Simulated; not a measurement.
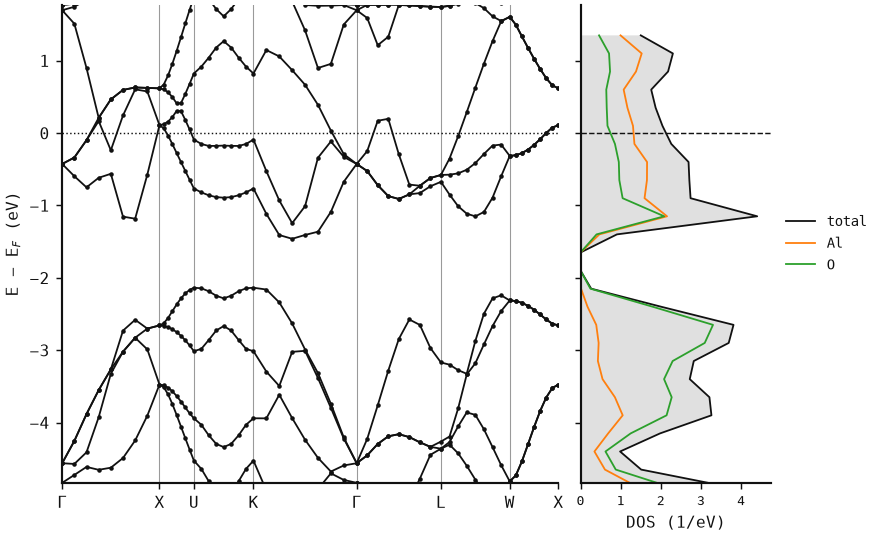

Band structure and density of states. Energies are counted from the Fermi level. The path runs straight from each named point to the next. The partial curves are projected on Löwdin-orthogonalised atomic shells.

> Which Bravais lattice do the labels of the path belong to?

A face-centred cubic lattice: the path Γ–X–U–K–Γ–L–W–X runs through the special points of its Brillouin zone.

The material is Al₂O, space group Fd-3m, 6 atoms in the cell.

Computed with an electronic-structure code: DFT with r2SCAN, PAW plane waves, no spin polarisation, 7×7×7 k mesh, Gaussian smearing of 0.021 eV.

> Metal, semiconductor or insulator?

A metal: 3 bands cross the Fermi level along this path.

> Which states dominate at the Fermi level?

By projected weight, the states within 0.3 eV of the Fermi level are Al (65 %) and O (35 %).

> What is the density of states at the Fermi level?

The density of states at the Fermi level is about 2.1 per eV and cell (mean within 0.25 eV), or 0.36 per atom.

The structure was built from a prototype or by substitution, so it need not be a known phase. The cell is at 46 GPa in this functional.

The run behind this (6 atoms in its input) took 2.4 min of wall time on one thread (processor not recorded). Command: `dft run input.yaml --threads 1 --pin off --max-ram 2560MiB --backend cpu --events-out ev --progress --plain --runs-dir out`. The program was a development build.
